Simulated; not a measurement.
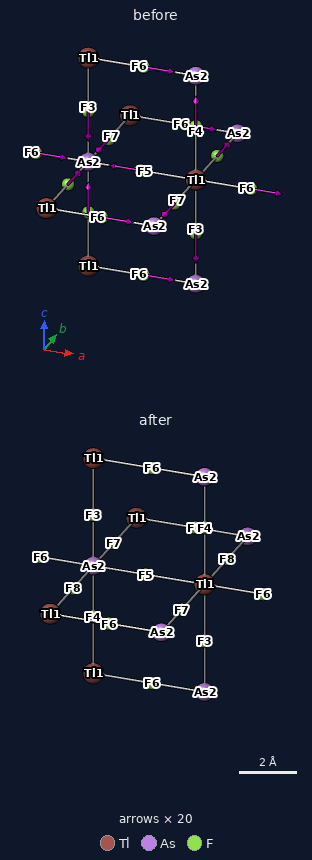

The structure of crystalline TlAsF$_{6}$ (built on the ZrTiF6 type) (coarse preliminary run) before (top) and after (bottom) a relaxation, at one scale. The purple arrows give the displacements (the part carried along by the change of the cell is left out), magnified 20 times.

A ball-and-stick model of the atoms within 5.0 Å of the atom that moves most (axes of the conventional cell (4 times the calculation's cell)), seen from a free direction. Lengths and directions refer to the drawn axes.

Case: ZrTiF6 type (Fm-3m, No. 225).

Method: DFT PBE, scalar-relativistic, plane waves, PAW. Set-up: plane-wave cutoff 420 eV; k-point mesh 4 × 4 × 4; occupations gaussian; smearing width 0.1 eV; no spin polarisation; cell and atoms relaxed; force threshold 0.04 eV/Å; at most 70 steps.

Question: Describe what moved and what it gained.

Answer: The largest moves relative to the cell, 0.061 Å, are those of F3, F4, F5, F6, F7 and F8. F5 goes along −a. Tl and As stay in place. Cell: a = b = c 8.210 → 8.490 Å (+3.4 %). Volume +10.6 %. Some distances before and after: Tl1–F3 2.108 → 2.241 Å, As2–F3 1.996 → 2.004 Å. The space group stays Fm-3m (No. 225). The energy falls by 60.8 meV per atom in 5 accepted moves (7 points after the start). The largest force component goes from 0.74 to 0.019 eV/Å. The pressure goes from 9.53 to 0.15 GPa. At 2 points the geometry stayed and the basis and grid were re-selected for the new cell (energy shift of 8.9 meV per atom at most each time). Cost: 26 s on 1 thread of Arm Neoverse V1, with other jobs on the host, peak memory 0.4 GiB.
